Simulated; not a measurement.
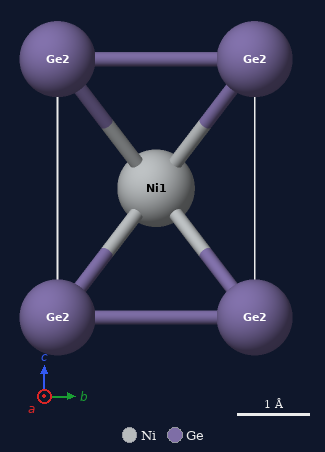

A crystal of NiGe (built on the CuAu (L1_0)_123 type) (coarse preliminary run), before the relaxation. Style: ball-and-stick. Shown: the cell of the calculation, along the a axis.

Case: CuAu (L1_0) type (P4/mmm, No. 123).

Theory: DFT r2SCAN, scalar-relativistic, plane waves, PAW.

Input file:
```yaml
crystal:
  lattice:
    - [2.7561760212, 0.0, 0.0]
    - [0.0, 2.7561760212, 0.0]
    - [0.0, 0.0, 3.6125592849]
  atoms:
    - { symbol: Ni, position: [0.5, 0.5, 0.5] }
    - { symbol: Ge, position: [0.0, 0.0, 0.0] }
basis:
  ecutwfc: 500
kpoints:
  mp_grid: { grid: [6, 6, 6] }
hamiltonian:
  xc: r2scan
scf:
  occupations: { method: gaussian, width: 0.1 }
  lower_state_search: "off"
output:
  forces: true
  stress: true
  eigenvalues: true
relax:
  adjacent_minimum: "off"
  f_tol: 0.04
  max_steps: 70
  cell: { stress_tol: 0.4 }
```

Launched with:
```bash
dft run input.yaml --threads 1 --pin off --max-ram 3072MiB --backend cpu --events-out ev --progress --plain --runs-dir out
```

Question: Where does the relaxation end?

Answer: The atoms keep their places relative to the cell (all moves are under 0.005 Å). Cell: a = b 2.756 → 2.936 Å (+6.5 %), c 3.613 → 2.927 Å (−19.0 %). Volume −8.0 %. Some distances before and after: Ge2–Ge2 2.756 → 2.936 Å, Ni1–Ni1 2.756 → 2.936 Å, Ni1–Ge2 2.657 → 2.540 Å. The space group (tolerance 0.01 Å) goes from P4/mmm (No. 123) to Pm-3m (No. 221). Over 7 accepted moves (8 points after the start) the energy falls by 77.3 meV per atom. All forces vanish by symmetry, so only the cell relaxes. The pressure goes from −10.74 to −0.02 GPa. At 1 point the geometry stayed and the basis and grid were re-selected for the new cell (energy shift of 0.3 meV per atom at most each time). The run took 43 s on 1 thread of Arm Neoverse V2 (shared host), peak memory 0.39 GiB.

History of the run:

```csv
step,"E − E(0), meV/atom","pressure, GPa","volume, Å³/atom",note
0,0.00,-10.74,13.721,
1,-53.78,-2.47,12.801,
2,-63.52,2.79,12.390,
3,-67.57,0.87,12.562,
4,-72.80,-2.63,12.852,
5,-74.55,-2.38,12.814,
6,-76.93,0.34,12.593,
7,-76.99,0.01,12.619,
8,-77.27,-0.02,12.619,"same geometry, new basis"
```

The structure at the end:

```xyz
2
Lattice="2.9362 0.0000 0.0000 0.0000 2.9362 0.0000 0.0000 0.0000 2.9273" Properties=species:S:1:pos:R:3 pbc="T T T"
Ni    1.4681    1.4681    1.4637
Ge    0.0000    0.0000    0.0000
```

After the run, drawn alike:

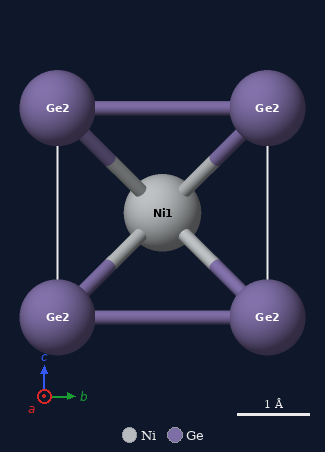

Limits of the set-up: the k-point mesh may be coarse for a cell with partly filled bands.
